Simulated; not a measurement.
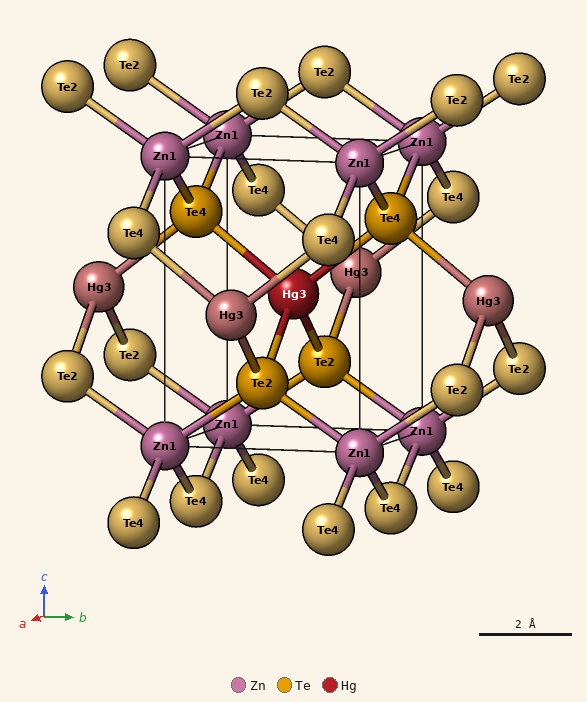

The structure (ball-and-stick view of the cell of the calculation, seen slightly off an axis; neighbours outside the cell are drawn fainter; atoms are numbered from 1 in the order of the input). Near neighbours in the crystal (not all of them lie inside the picture): Zn has 4 Te at 2.67 Å; Te has 2 Hg at 2.83 Å and 2 Zn at 2.67 Å; Hg has 4 Te at 2.83 Å.

**ZnHgTe2: a failed or faulty run and its cure**

System: ZnHgTe2 (P-4m2, 4 atoms in the cell).
Method of run A: DFT, PBE, plane waves, PAW.

The structure was built on a prototype by a generator; it need not be a known phase. The geometry comes from this level: r2SCAN. Text and figures count atoms from 1; the logs count them from 0 in places.

The input, run A:
```yaml
crystal:
  lattice:
    - [4.4711742506, 0.0, 0.0]
    - [0.0, 4.4711742506, 0.0]
    - [0.0, 0.0, 6.3731491832]
  atoms:
    - { symbol: Zn, position: [0.0, 0.0, 0.0] }
    - { symbol: Te, position: [0.0, 0.5, 0.2283073839] }
    - { symbol: Hg, position: [0.5, 0.5, 0.5] }
    - { symbol: Te, position: [0.5, 0.0, 0.7716926161] }
kpoints:
  mp_grid: { grid: [4, 4, 4] }
hamiltonian:
  xc: pbe
scf:
  occupations: { method: fermi_dirac, width: 0.02 }
  n_extra_bands: 5
  eigensolver: { kind: dense }
output:
  forces: true
  stress: true
  eigenvalues: true
```

Command:
```bash
dft run input.yaml --threads 4 --pin off --max-ram 3686MiB --backend cpu --events-out ev --progress --plain --runs-dir out
```

Hardware: 4 threads of Arm Neoverse V1, 24 GiB of memory available, shared host.

End of the output (run A):
```
[...]
scf.n_extra_bands = 5 over 32 filled bands (N_el = 64.0): the run solves 37 bands
Engine: dft, aarch64-unknown-linux-gnu
Pseudopotentials: kind: paw
Pseudopotential: Zn, paw, valence charge 12, recommended cutoff 420 eV (normal), Zn.paw
Pseudopotential: Te, paw, valence charge 16, recommended cutoff 420 eV (normal), Te.paw
Pseudopotential: Hg, paw, valence charge 20, recommended cutoff 420 eV (normal), Hg.paw
Functional definition: PBE
  parameter kappa = 0.804
  parameter beta = 0.06672455060314922
  exchange = pbe_x(kappa = kappa, mu = beta*pi^2/3)
  correlation = pbe_c(beta = beta)
Error: memory limit exceeded: the `scf loop` phase needs 4.18 GiB against the run's memory maximum of 3.60 GiB; largest carriers: dense eigenproblem work in flight 1.92 GiB, dense eigenproblem matrices 1.66 GiB, unmodelled-tail allowance 0.36 GiB, projector tables 0.08 GiB, ion tables 0.06 GiB; this run sums exchange and correlation above basis.xc_grid: 1 (its plan line states the level, which a resume's fixed deck keeps): xc box scratch, where this phase holds it, is freed by typing basis.xc_grid: 1 where that is served, the dense box, on which forces and the stress change with where the atoms sit on the grid; above 1 it holds sets of fields, each of the dense FFT grid's size, one where xc_sum_sets_ram_shed is told, and more where that grid is small for the threads, which a lower --threads can ease, or where more sets divide its points along the first axis more evenly among the threads; basis.xc_grid: 2 can take less where it holds more than four sets; beside a kernel that the sum folds it holds no such fields, which stand under nonlocal-correlation fold; on files that bring a core charge a lower level frees more under converged xc re-evaluation or converged xc re-evaluation excess, where this phase holds it, and far more under ion tables or, behind the SCF, source scf tables, which hold that charge on the exchange–correlation grid, the cube of the level in points for each point of the dense grid (where the key is left out runs that use forces, runs that use the stress, dielectric runs by a finite field, finite-displacement phonons, runs of phonons.displacement_patterns under a GGA or a meta-GGA, phonons by method: dfpt, dielectric runs by the response, runs on support functions, runs on PAW files under a meta-GGA or a hybrid on one, runs at kind: all_electron or under a hybrid on a GGA, runs under a text's formulas of a gradient, and runs on PAW files that evaluate rPW86 or Becke's exchange or LYP's correlation can take a finer level, which can go by the root key accuracy; a number is taken as typed; a frozen pass over a finer state takes that state's level too); a lower level also moves a phonon response's frequencies, a U that a linear-response series measures and a field's Born charges, by the response (dielectric, § Limitations, in the input reference) or by a finite field; with basis.ecutrho_ratio left out a phonons.method: dfpt run under a GGA can take a denser grid at level 1, and more memory; under checkpoint.post_process_only, output.atomic_orbital_hamiltonian's pass stands at its saved state's level: that level is lowered only in the run that saves the state, and a lower --threads takes less chiefly on a dense grid that is small for the threads; wavefunction blocks cannot be spilled: the dense eigensolver keeps every wavefunction block in memory
with nothing else changed it takes a maximum of at least 4.19 GiB, with nothing to spare, and 4.60 GiB leaves up to a tenth: --max-ram 4.60GiB where that set the maximum, else more of the term that did, and with no share typed, where 4.60 GiB is over 0.88 of the host's memory or its container's limit, a share of 0.88 or more that holds the maximum too (--max-ram-frac F), where one does; The budget is ten elevenths of this run's memory maximum, which was set by `override`, `--max-ram`. Only more of that lifts it, as far as the next of its terms, where there is one: `probe`, the memory found free on the host or within its container's limit (plus what this process already holds); `hard-limit-fraction`, `--max-ram-frac`'s share of the host's memory or its container's limit, at most the whole. Or run on fewer --threads (every phase holds memory for each worker), or reduce the deck (k-points, bands, cutoff, basis.xc_grid; a resume cannot: its deck is fixed); --dry-run prints the memory plan (there is none under scf.eigensolver.kind: dense, nor of a phonons: deck that is refused for the q-mesh of its integrals; under relax.cell it leaves out what runs after the relaxation; the manual's page Python interface lists what else it leaves out, under The engine at run.memory_plan())
```

Q: What went wrong, and how is the input to be mended?

A: Settings chosen away from the usual ones: scf.eigensolver.kind = dense. The program refused the input: “memory limit exceeded: the `scf loop` phase needs 4.18 GiB against the run's memory maximum of 3.60 GiB; largest carriers: dense eigenproblem work in flight 1.92 GiB, dense eigenproblem matrices 1.66 GiB, unmodelled-tail allowance 0.36 GiB, projector tables 0.08 GiB, ion tables 0.06 GiB …”

A run of the same system that converges differs from this input as follows (lines with − go, lines with + come):
```diff
-  eigensolver: { kind: dense }
```

Output, shortened to warnings, some set-up lines, iterations and results (run B):
```
Basis set: ecut = 420 eV, 2477 PW (Γ), exchange–correlation on 60×60×90 points (8 copies of the dense FFT grid, shifted against one another)
Symmetry: 8 space group operations
k-points: 18 of 64 (time reversal used)
Initial density: superposition of atomic densities (neutral atoms: chi_scale 0, normalization atom), corrected by the library's trained network
[...]
SCF iter   1: F=—  HF=-31093.539481 eV  |F-HF|=—  |Δ(HF+E_count)|=         —  Δρ=9.42e-4  dr2=1.91e-3  ethr=1.77e-3  ⟨swp⟩=7.1  Hψ=2665  notcnv=0
SCF iter   2: F=—  HF=-31093.540241 eV  |F-HF|=—  |Δ(HF+E_count)|=   7.60e-4  Δρ=9.07e-4  dr2=1.35e-3  ethr=2.98e-6  ⟨swp⟩=3.2  Hψ=1724  notcnv=0  defer=17
SCF iter   3: F=—  HF=-31093.539778 eV  |F-HF|=—  |Δ(HF+E_count)|=   4.63e-4  Δρ=2.38e-4  dr2=1.06e-4  ethr=2.11e-6  ⟨swp⟩=2.1  Hψ=1024  notcnv=0  defer=17
SCF iter   4: F=—  HF=-31093.539814 eV  |F-HF|=—  |Δ(HF+E_count)|=   3.62e-5  Δρ=1.31e-4  dr2=2.06e-5  ethr=1.66e-7  ⟨swp⟩=2.0  Hψ=973  notcnv=0  defer=17
SCF iter   5: F=—  HF=-31093.539763 eV  |F-HF|=—  |Δ(HF+E_count)|=   5.10e-5  Δρ=3.32e-5  dr2=2.23e-6  ethr=3.22e-8  ⟨swp⟩=2.0  Hψ=963  notcnv=0  defer=17
SCF iter   6: F=—  HF=-31093.539765 eV  |F-HF|=—  |Δ(HF+E_count)|=   2.28e-6  Δρ=1.58e-5  dr2=7.73e-7  ethr=3.48e-9  ⟨swp⟩=2.0  Hψ=937  notcnv=0  defer=17
SCF iter   7: F=—  HF=-31093.539766 eV  |F-HF|=—  |Δ(HF+E_count)|=   1.27e-6  Δρ=9.64e-6  dr2=1.36e-7  ethr=1.21e-9  ⟨swp⟩=2.0  Hψ=974  notcnv=0  defer=17
SCF iter   8: F=-31093.539767 eV  HF=-31093.539767 eV  |F-HF|=8.08e-9  |Δ(HF+E_count)|=   1.14e-7  Δρ=2.04e-6  dr2=5.88e-9  ethr=1.56e-10  ⟨swp⟩=9.1  Hψ=2751  notcnv=0
SCF 1 converged in 8 iterations: F = -31093.539767 eV  dr2 = 5.88e-9
SCF converged after 8 iterations
Free energy (F): -31093.539767 eV
Harris-Foulkes:  -31093.539767 eV  (|F-HF|=8.08e-9)
Internal energy: -31093.538928 eV  (E = F + TS)
E sigma→0 (E₀):  -31093.539348 eV
Entropy (-TS):   -0.000838 eV (-0.210 meV/atom)
Fermi energy:    7.654874 eV
--- Per-component energies (eV) ---
  E_band       = -1060.318389
  E_kinetic    = 1095.194368
  E_local      = -8218.306990  (includes V_loc(G=0)·N_el)
  E_nonlocal   = 65.938449
  E_hartree    = 4058.464968
  E_xc         = -605.474045
  E_vxc        = -521.582570  (∫ρ·V_xc dr)
  E_paw        = -21097.356116  (= ΣΔE_a)
  E_vpaw       = -1598.492191  (= ΣTr[D̂ρ^β])
  E_aug_tail   = 0.000172  (compensation charges beyond the density's cutoff)
  E_ewald      = -6391.999734
  E_smearing   = -0.000838  (= −TS)
  E_closure    = -0.000000  (closes the sum)
  Σ components = -31093.539767   (vs F -31093.539767, Δ=0.00e0)
--- Forces (eV/Å), atoms counted from 1 ---
  atom   1  Zn    -0.00000000     0.00000000     0.00000000
  atom   2  Te     0.00000000     0.00000000    -0.02417764
  atom   3  Hg    -0.00000000     0.00000000     0.00000000
  atom   4  Te     0.00000000     0.00000000     0.02417764
  max |Σ_I F_I| component: 3.47e-17 eV/Å
--- Stress (GPa, compression-positive) ---
        1.619884       0.000000      -0.000000
        0.000000       1.619884       0.000000
       -0.000000       0.000000       1.332336
  P = ⅓ Tr σ = 1.5240 GPa (15.240 kbar)
```

The two runs side by side:

| quantity | run A | run B |
| --- | --- | --- |
| outcome | refused | converged |
| free energy per atom (eV) | – | −7773.3849 |
| gap on the mesh (eV) | – | 0.06 |
| pressure (GPa) | – | 1.52 |
| volume per atom (Å³) | – | 31.85 |
| largest force (eV/Å) | – | 0.024 |
| SCF iterations | – | 8 |
| irreducible k-points | – | 18 |
| plane waves at Γ | – | 2477 |

Notes on run B: Spin–orbit coupling is left out, which matters for Hg.
